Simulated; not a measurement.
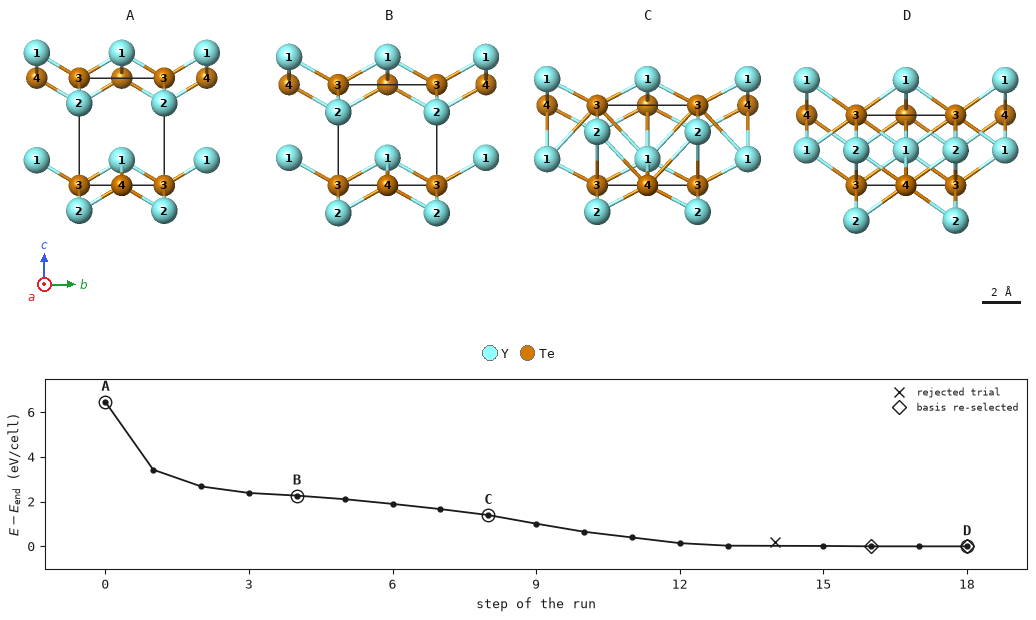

Frames of a relaxation of crystalline YTe (built on the litharge_129 type) (coarse preliminary run), marked on the history of the run. A ball-and-stick model of the cell of the calculation, seen along the a axis.

Case: litharge type (P4/nmm, No. 129).

Level of theory: DFT PBE, scalar-relativistic, plane waves, PAW. Settings: plane-wave cutoff 420 eV; k-point mesh 4 × 4 × 4; occupations gaussian; smearing width 0.1 eV; no spin polarisation; cell and atoms relaxed; force threshold 0.04 eV/Å; at most 70 steps.

Q: What happens along the run?

A: The largest moves relative to the cell, 1.00 Å, are those of Y1 and Y2. Y2 goes along −c. Te stays in place. The drawn cell changes as follows: a = b 4.580 → 5.351 Å (+16.8 %), c 5.787 → 3.787 Å (−34.5 %); the volume changes by −10.6 %. Among the contacts that change: Y1–Te3 4.984 → 3.279 Å, Y1–Te3 (another image) 2.663 → 3.277 Å, Te3–Te4 3.238 → 3.784 Å. New bonds form: Y1–Te3 (4.98 → 3.28 Å), Y1–Te4 (4.98 → 3.28 Å), Y2–Te3 (4.98 → 3.28 Å), Y2–Te4 (4.98 → 3.28 Å). Among the angles between lasting bonds that change: Te3–Y1–Te3 118.6° → 109.5°, Y1–Te3–Y1 118.6° → 109.5°, Y1–Te3–Y2 105.1° → 109.5°. The space group (tolerance 0.01 Å) goes from P4/nmm (No. 129) to Pm-3m (No. 221). The energy falls by 6.461 eV per cell of the calculation in 15 accepted moves (18 points after the start). Largest force component: 5.3 eV/Å at the start, 0.0047 eV/Å at the end. The pressure goes from 29.59 to 0.01 GPa. The line search rejected the trial step at point 14 of the run, counted from 0. At 2 points the geometry stayed and the basis and grid were re-selected for the new cell (energy shift of 16.0 meV per cell of the calculation at most each time). From step 0 to 4: Y atoms move most (0.21 Å), volume +26.2 %, energy −4.192 eV per cell of the calculation. From step 4 to 8: Y atoms move most (0.24 Å), volume −17.5 %, energy −0.869 eV per cell of the calculation. From step 8 to 18: Y atoms move most (0.64 Å), volume −14.1 %, energy −1.400 eV per cell of the calculation.

Run time: the PBE cell relaxation behind this (4 atoms in its input) needed 89 s of wall time on one thread of Arm Neoverse V1, with a peak memory of 0.4 GiB. The command was `dft run input.yaml --threads 1 --pin off --max-ram 2560MiB --backend cpu --events-out ev --progress --plain --runs-dir out`. The host was shared with other jobs. The program was a development build.
